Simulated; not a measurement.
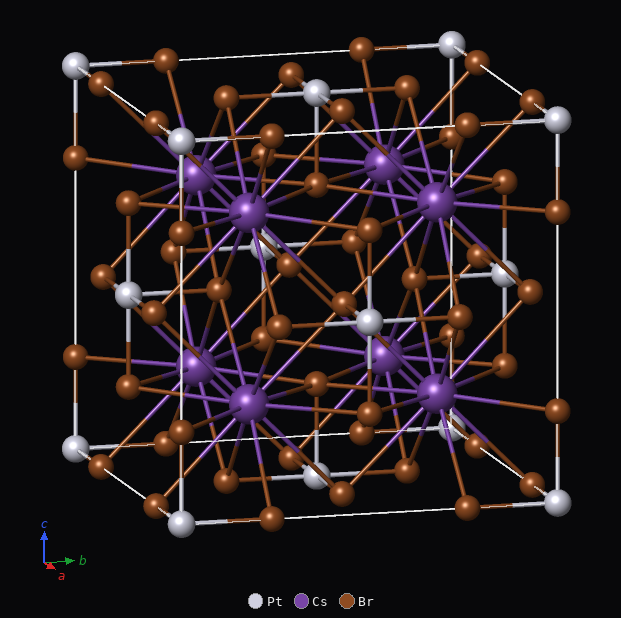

View slightly off an axis, drawn as a ball-and-stick model. The edges of the conventional unit cell are marked. Cell: a = 10.65 Å, b = 10.65 Å, c = 10.65 Å, α = 90.00°, β = 90.00°, γ = 90.00°.

The structure is a generated cell, made by putting these elements into a known structure type (the compound may or may not exist in this form); no relaxation was done. A calculation with the program used it as input.

### Notes on the structure:

Chemical formula Cs$_{2}$PtBr$_{6}$. Symmetry: Fm-3m (No. 225), face-centred cubic lattice. It has 36 atoms to the cell (8 Cs, 4 Pt, 24 Br). Each Pt has six Br in an octahedral arrangement at about 2.6 Å. Cs is linked to twelve Br in a cuboctahedral arrangement at about 3.8 Å. Each Br has four Cs and one Pt in a distorted square pyramidal arrangement (about 3.8 Å to Cs, 2.6 Å to Pt). With all bonds counted the structure is a three-dimensional framework. Leaving out the bonds to Cs, what remains is separate PtBr6 groups.

Method: DFT, PAW plane waves, PBE, spin-orbit; a cutoff energy of 420 eV, k-points about 0.26 Å⁻¹ apart, Methfessel-Paxton smearing of 0.011 eV, no moments seeded, so the run stays non-magnetic, spinor wavefunctions.

### What is the electronic character?

A semiconductor at this level, with a gap of 0.94 eV on the k-mesh.

### What does a Bader analysis give?

Cs +0.83 e; Pt +0.59 e; Br -0.38 e.

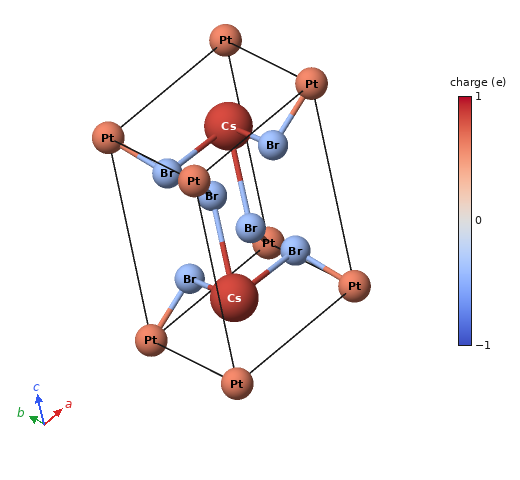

The atoms coloured by those charges. The run's cell of 9 atoms is drawn, so axes and origin can differ from the first picture.

### Does this geometry sit at a stationary point of the energy?

No. The largest force is 0.51 eV/Å, on Br. The pressure is 0.0 GPa, close to zero.

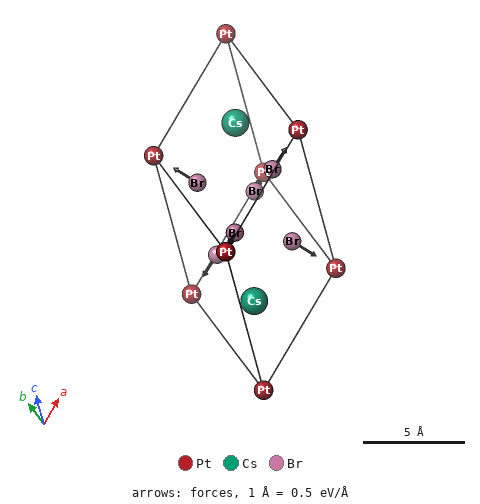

The forces as arrows. The run's cell of 9 atoms is drawn, so axes and origin can differ from the first picture.

Run time: the run behind this (9 atoms in its input) needed 7.8 min of wall time on 4 threads (processor not recorded). The program was a development build.
